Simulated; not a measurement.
# MgO: geometry relaxation (part 2 of 2)

Continued. System: MgO (2 atoms in the cell). Method: DFT, r2SCAN, plane waves, PAW, no spin polarisation; cutoff 500 eV, 8×8×8 k-mesh, Fermi–Dirac smearing of 0.02 eV. The structure was built on a prototype by a generator. The geometry comes from this level: PBE.

Geometry of the input (Å; fractional positions):
```
2.6598  0.0000  0.0000
0.0000  2.6598  0.0000
0.0000  0.0000  2.6598
Mg 0.0000  0.0000  0.0000
O  0.5000  0.5000  0.5000
```

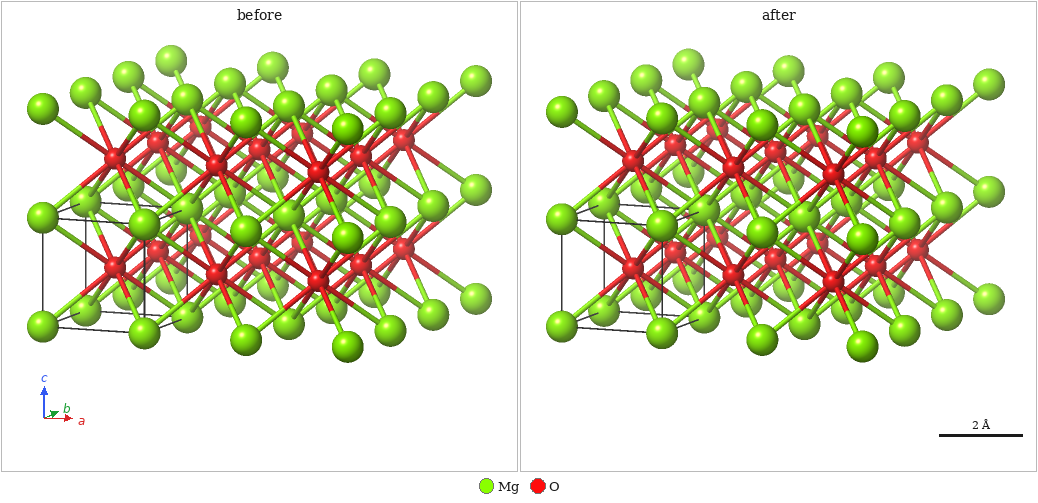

*Before (left) and after (right) the relaxation, at one scale (ball-and-stick view of the cell of the calculation, repeated 3 × 3 × 2, seen slightly off an axis).*

The atoms keep their places relative to the cell (all moves are under 0.005 Å). The drawn cell changes as follows: a = b = c 2.660 → 2.623 Å (−1.4 %); the volume changes by −4.1 %. Among the contacts that change: Mg1–O2 2.303 → 2.272 Å. The space group stays Pm-3m (No. 221). The energy falls by 7.6 meV per atom in 3 geometry steps. All forces vanish by symmetry, so only the cell relaxes. Pressure: −6.01 GPa at the start and 0.01 GPa at the end. A last SCF at the same geometry on a re-selected plane-wave basis shifts the energy by +0.2 meV per atom. (Atoms are counted from 1 in the order of the input.)

```
basis re-selected at this cell: Δ(F+E_penalty+E_count) = +3.480e-4 eV, ΔP = +0.020 GPa vs the last step (what re-selecting the basis moved, of the pressure what is left beyond the Pulay correction that the steps carried, after the strain that the cell walked since its last selection, with what the two solves' SCF thresholds leave and, on support functions, any second-order correction that the steps lacked; it is no measure of the basis error at this ecutwfc). This SCF's stress stands 9.46e-3 GPa from its target on what of the cell is left free (relax.cell.stress_tol is 5.00e-2 GPa) and its largest allowed force component is 1.20e-30 eV/Å (relax.f_tol is 5.00e-3 eV/Å): within both
SCF converged after 5 iterations
Free energy (F): -2496.713871 eV
Harris-Foulkes:  -2496.713871 eV  (|F-HF|=1.59e-11)
Internal energy: -2496.713871 eV  (E = F + TS)
E sigma→0 (E₀):  -2496.713871 eV
Fermi energy:    11.687563 eV
--- Per-component energies (eV) ---
  E_band       = -306.000560
  E_kinetic    = 256.165296
  E_local      = -1540.684077  (includes V_loc(G=0)·N_el)
  E_nonlocal   = 142.595571
  E_hartree    = 527.659367
  E_xc         = -103.053295
  E_vxc        = -148.828066  (∫ρ·V_xc dr)
  E_paw        = -456.195349  (= ΣΔE_a)
  E_vpaw       = -80.231520  (= ΣTr[D̂ρ^β])
  E_aug_tail   = 0.000897  (compensation charges beyond the density's cutoff)
  E_vtau       = 9.662580  (kinetic-family band-sum trace: ∫τ·v_τ [+ j·A + Jᵃ·Aᵃ] dr)
  E_ewald      = -1323.144133
  E_core_change = -0.058149  (= ΣΔE_core)
  E_smearing   = -0.000000  (= −TS)
  E_closure    = 0.000000  (closes the sum)
  Σ components = -2496.713871   (vs F -2496.713871, Δ=0.00e0)
--- Forces (eV/Å), atoms counted from 1 ---
  atom   1  Mg     0.00000000     0.00000000     0.00000000
  atom   2  O     -0.00000000    -0.00000000    -0.00000000
  max |Σ_I F_I| component: 2.33e-30 eV/Å
--- Stress (GPa, compression-positive) ---
        0.009455      -0.000000      -0.000000
       -0.000000       0.009455       0.000000
        0.000000       0.000000       0.009455
  P = ⅓ Tr σ = 0.0095 GPa (0.095 kbar)
--- Band table (eV; the first three rows and the last of 35) ---
  k-point 0: bands = ["-67.6321", "-32.6777", "-32.6777", "-32.6777", "-9.6512", "8.8763", "8.8763", "8.8763", "13.4218", "21.3931", "21.3931", "31.8687"]
  k-point 1: bands = ["-67.6303", "-32.6972", "-32.6759", "-32.6759", "-9.4937", "7.6908", "8.9412", "8.9412", "14.2704", "21.7293", "21.7372", "31.5439"]
  k-point 2: bands = ["-67.6258", "-32.7441", "-32.6716", "-32.6716", "-9.0834", "5.6284", "9.1023", "9.1023", "15.7094", "21.9579", "22.7270", "30.6426"]
  k-point 34: bands = ["-67.5956", "-32.7696", "-32.7696", "-32.7696", "-6.6846", "6.1465", "6.1465", "6.1465", "18.4007", "18.4007", "18.4007", "27.9129"]
--- Relaxed structure (4 steps of the walk, 4 accepted, 1 SCFs on fresh bases) ---
  F+E_penalty+E_count = -2496.71387111 eV   max|allowed force component| = 1.200e-30 eV/Å   (the final SCF, on the basis selected at the relaxed cell)
  cell:  # Å, volume = 18.0538 Å³
    - [2.623349055508787, 1.925929944387236e-34, -1.2839532962581572e-34]
    - [1.925929944387236e-34, 2.623349055508787, 3.209883240645393e-35]
    - [-1.2839532962581572e-34, 3.209883240645393e-35, 2.623349055508787]
  atoms:
    - { symbol: Mg, position: [3.1212482395005978e-47, -2.743954496264261e-48, -5.6568935151219504e-37] }
    - { symbol: O, position: [0.5, 0.5, 0.5] }
```

File rho_z.tsv
```
# z_ang	rho[e/angstrom^3]
# format = dft-planar-average/11
# lattice	2.623349056	0.000000000	-0.000000000
# lattice	0.000000000	2.623349056	0.000000000
# lattice	-0.000000000	0.000000000	2.623349056
# sites	2
# site	12	0.000000000	-0.000000000	-0.000000000
# site	8	1.311674528	1.311674528	1.311674528
0.000000	1.939747e0
0.131167	1.714233e0
0.262335	1.190455e0
0.393502	6.841775e-1
0.524670	4.091153e-1
0.655837	3.692438e-1
0.787005	4.740545e-1
0.918172	6.554872e-1
1.049340	8.557939e-1
1.180507	1.008062e0
1.311675	1.063823e0
1.442842	1.008062e0
1.574009	8.557939e-1
1.705177	6.554872e-1
1.836344	4.740545e-1
1.967512	3.692438e-1
2.098679	4.091153e-1
2.229847	6.841775e-1
2.361014	1.190455e0
2.492182	1.714233e0
```

File v_z.tsv
```
# z_ang	v_es[eV]	v_tot[eV]
# format = dft-planar-average/11
# xc	r2scan
# density_cutoff_ev	2000
# datasets	Mg=:simpson_from_first_knot:soft:shift=0	O=:simpson_from_first_knot:soft:shift=0
# lattice	2.623349056	0.000000000	-0.000000000
# lattice	0.000000000	2.623349056	0.000000000
# lattice	-0.000000000	0.000000000	2.623349056
# sites	2
# site	12	0.000000000	-0.000000000	-0.000000000
# site	8	1.311674528	1.311674528	1.311674528
0.000000	-4.405356e0	-1.411220e1
0.131167	-3.580164e0	-1.331873e1
0.262335	-1.285150e0	-1.111276e1
0.393502	1.800177e0	-8.297626e0
0.524670	4.921999e0	-5.504358e0
0.655837	6.823545e0	-4.103213e0
0.787005	6.846106e0	-4.919747e0
0.918172	6.053621e0	-6.613703e0
1.049340	5.116252e0	-8.197288e0
1.180507	4.338177e0	-9.306843e0
1.311675	4.033309e0	-9.744079e0
1.442842	4.338177e0	-9.306843e0
1.574009	5.116252e0	-8.197288e0
1.705177	6.053621e0	-6.613703e0
1.836344	6.846106e0	-4.919747e0
1.967512	6.823545e0	-4.103213e0
2.098679	4.921999e0	-5.504358e0
2.229847	1.800177e0	-8.297626e0
2.361014	-1.285150e0	-1.111276e1
2.492182	-3.580164e0	-1.331873e1
```

Trajectory as extended XYZ (Å, eV, eV/Å), 5 frames, from step=1 to step=5
```
2
Lattice="2.6598 0.0000 0.0000 0.0000 2.6598 0.0000 0.0000 0.0000 2.6598" Properties=species:S:1:pos:R:3:forces:R:3 step=1 energy=-2496.69906 pressure_GPa=-6.01
Mg    0.0000    0.0000    0.0000    0.0000   0.0000   0.0000
O     1.3299    1.3299    1.3299    0.0000   0.0000   0.0000
2
Lattice="2.6422 0.0000 0.0000 0.0000 2.6422 0.0000 0.0000 0.0000 2.6422" Properties=species:S:1:pos:R:3:forces:R:3 step=2 energy=-2496.70999 pressure_GPa=-3.26
Mg    0.0000    0.0000    0.0000    0.0000   0.0000   0.0000
O     1.3211    1.3211    1.3211    0.0000   0.0000   0.0000
2
Lattice="2.6220 0.0000 0.0000 0.0000 2.6220 0.0000 0.0000 0.0000 2.6220" Properties=species:S:1:pos:R:3:forces:R:3 step=3 energy=-2496.71421 pressure_GPa=0.23
Mg    0.0000    0.0000    0.0000    0.0000   0.0000   0.0000
O     1.3110    1.3110    1.3110    0.0000   0.0000   0.0000
2
Lattice="2.6233 0.0000 0.0000 0.0000 2.6233 0.0000 0.0000 0.0000 2.6233" Properties=species:S:1:pos:R:3:forces:R:3 step=4 energy=-2496.71422 pressure_GPa=-0.01
Mg    0.0000    0.0000    0.0000    0.0000   0.0000   0.0000
O     1.3117    1.3117    1.3117    0.0000   0.0000   0.0000
2
Lattice="2.6233 0.0000 0.0000 0.0000 2.6233 0.0000 0.0000 0.0000 2.6233" Properties=species:S:1:pos:R:3:forces:R:3 step=5 energy=-2496.71387 pressure_GPa=0.01
Mg    0.0000    0.0000    0.0000    0.0000   0.0000   0.0000
O     1.3117    1.3117    1.3117    0.0000   0.0000   0.0000
```

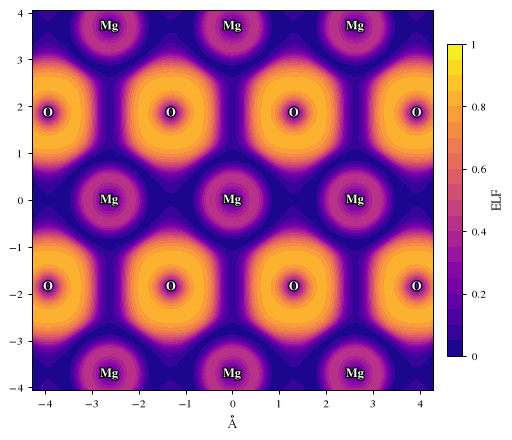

*Electron localisation function on the (011̄) plane of the conventional cell.*

Atoms in the plane: Mg and O. Mg–O (2.27 Å): the ELF is about 0.35 at the midpoint, as expected for ionic bonding with no shared pair. The plotted fields are those of the smooth pseudo-waves, so they aren't physical inside the PAW spheres.

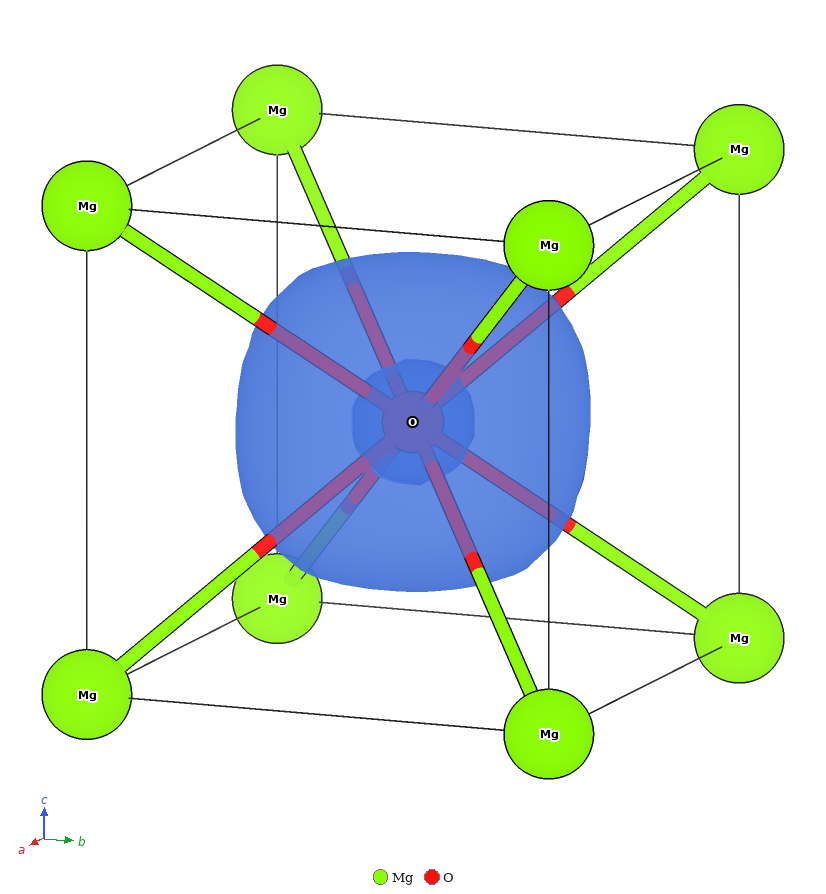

*Isosurface of the ELF at 0.65 (blue), seen slightly off an axis. Core shells and regions of very low density are left out. Sticks mark near contacts. The outline is the cell set on symmetry axes.*

Values along some short contacts:

The r2SCAN relaxation behind this (2 atoms in its input) took 3.7 s of wall time on 4 threads of Arm Neoverse N1, with a peak memory of 0.36 GiB. Command: `dft run input.yaml --threads 4 --pin off --max-ram 7372MiB --backend cpu --events-out ev --progress --plain --runs-dir out`. The host was shared, so the time is rough. The program was a development build.
